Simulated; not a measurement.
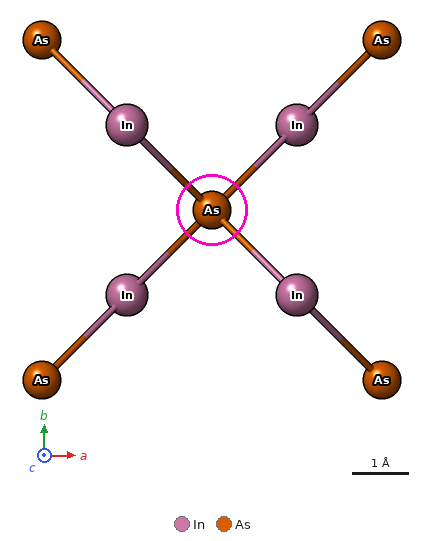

Perfect InAs. Style: ball-and-stick. Shown: the atoms within 4.6 Å of one point, in a slice 3.4 Å thick across the line of sight, along the c axis.

These are results of DFT, PBEsol, PAW, plane waves, not measurements. Settings: plane-wave cutoff 420 eV; k-point mesh 1 × 1 × 1; mesh shifted by (0.25, 0.25, 0.25); collinear spin. Fermi-Dirac smearing of 0.01 eV. A uniform background neutralises the charged cell. The axes drawn are those of the host's conventional cell.

An arsenic atom is taken out (a vacancy) at the ringed place, in charge state −2. The supercell has 64 sites, and the atoms are relaxed at the host's cell.

### How do the neighbours respond?

Around the empty As site the host had 4 In at 2.64 Å; after relaxation the nearest atoms are 4 In at 2.02 to 2.15 Å. Of the host's atoms, an indium atom moves furthest from its site, by 0.65 Å. The cell's net moment is 1.00 μB.

The relaxed defect, seen from the same direction:

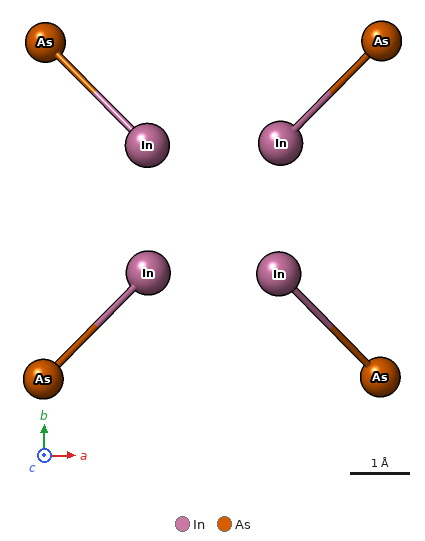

Limits of the set-up: the cell is charged, on a uniform background, and energies carry no finite-size correction.

Time and hardware: the PBEsol relaxation behind this (63 atoms in its input) took 34 s of wall time on one NVIDIA GB300 GPU, with 8 threads of Arm Neoverse V2. Launch command: `dft run in.yaml --threads 8 --pin off --max-ram 118750MiB --runs-dir r --events-out ev --progress --plain --backend cuda --devices 0,`. The machine was shared, so the time is rough. The program was a development build.
